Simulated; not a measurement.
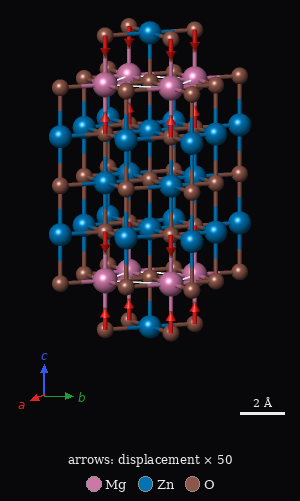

A relaxation of solid MgZn3O4 (a generated structure, set up in P4/mmm) (coarse preliminary run). The starting structure is drawn; red arrows show the displacements (the part carried along by the change of the cell is left out), 50 times their true length.

The picture is a ball-and-stick view of the cell of the calculation, seen slightly off an axis.

Method: DFT PBE, scalar-relativistic, plane waves, PAW. Set-up: plane-wave cutoff 420 eV; k-point mesh 6 × 6 × 2; occupations gaussian; smearing width 0.1 eV; no spin polarisation; cell and atoms relaxed; force threshold 0.04 eV/Å; at most 70 steps.

Atoms of which element are displaced furthest, and by how much?

Answer. Oxygen: up to 0.020 Å, against 0.002 Å for zinc.

What did the optimiser do to the structure, and how much energy did it gain?

Answer. After 4 accepted moves (6 points after the start) the energy has fallen by 160 meV per atom. The largest force component goes from 0.14 to 0.0082 eV/Å. Pressure: −20.26 GPa at the start and 0.00 GPa at the end. At 2 points the geometry stayed and the basis and grid were re-selected for the new cell (energy shift of 3.9 meV per atom at most each time). The largest moves relative to the cell, 0.020 Å, are those of O atoms. Largest moves by element: O 0.020 Å, Zn 0.002 Å. Mg stays in place. The drawn cell changes as follows: a = b 3.251 → 3.051 Å (−6.2 %), c 9.197 → 8.618 Å (−6.3 %); the volume changes by −17.5 %. Some distances before and after: Mg–O 2.299 → 2.134 Å, O–Zn 2.299 → 2.153 Å, Mg–O 2.299 → 2.157 Å, O–Zn 2.299 → 2.175 Å. The space group stays P4/mmm (No. 123). The run took 21 s on 1 thread of Intel(R) Xeon(R) 6975P-C (Granite Rapids) (shared host), peak memory 0.47 GiB.
